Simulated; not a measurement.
Input

```
crystal:
  lattice:
    - [-2.3106688944, 2.3117132388, 1.2807679872]
    - [2.3117132388, -2.3106688944, 1.2807679872]
    - [2.313157413, 2.313157413, -1.2788552686]
  atoms:
    - { symbol: Si, position: [0.9999999129, 8.71e-08, 0.0] }
    - { symbol: Si, position: [0.7500000871, 0.2499999129, 0.5] }
hamiltonian:
  xc: rpbe
  pseudopotentials:
    kind: paw
    paw:
      Si: "pseudopotentials/Si.paw"
basis:
  ecutwfc: 420
  fft_grid_basis: typed
kpoints:
  mp_grid: { grid: [15, 15, 10], shift: [0, 0, 0] }
magnetization:
  spin_polarized: false
scf:
  occupations: { method: fermi_dirac, width: 0.1 }
  lower_state_search: "off"
output:
  stress: true
  write_density: true
  write_potential: true
  elf: true
  volumetric_format: npy
```

Below, planes, directions and counts refer to the conventional cell (a = 4.62 Å, b = 4.62 Å, c = 2.56 Å, α = 89.95°, β = 89.95°, γ = 89.94°).

Space group I4₁/amd (the run itself found C2/c); set up as Si, beta-Sn type; a generated structure, not necessarily the stable one; changed on purpose from its base cell (volume × 0.88); computed pressure about 18 GPa in this cell.

Method: DFT, RPBE, plane waves (420 eV) with PAW, scalar-relativistic.

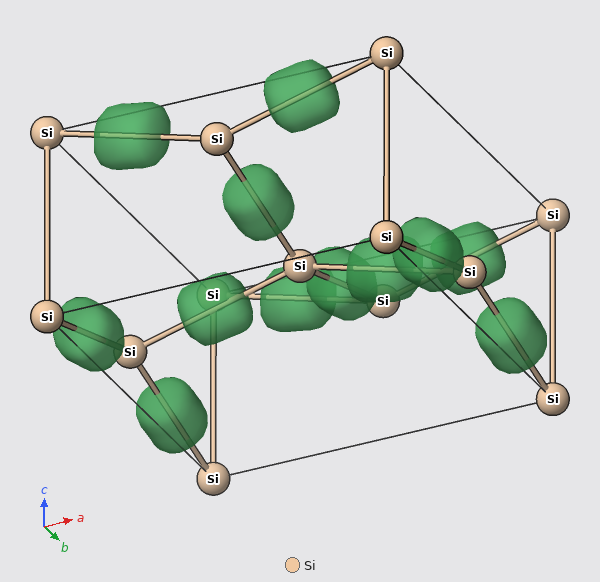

Si. Isosurface of the electron localisation function at 0.8 (green), seen at an oblique angle. Only the valence region is drawn (cores and ρ < 0.01 e/Å³ removed). Sticks mark near contacts.

Core electrons are frozen (PAW), and the valence fields are smoothed inside the atomic spheres.

### Where are the electrons localised?

The surface consists of eight regions between bonded Si–Si atoms, counted in one cell of 4 atoms. Any copies at cell faces, edges or corners count once.

Values along some short contacts:
Si–Si (2.40 Å): the ELF peaks at about 0.90 between the atoms. Si–Si (2.56 Å): the ELF peaks at about 0.75 between the atoms.

Timing: the RPBE equation of state behind this (2 atoms in its input) took 9.2 s of wall time on 2 threads of Arm Neoverse N1. The host was shared with other jobs. The program was a development build.
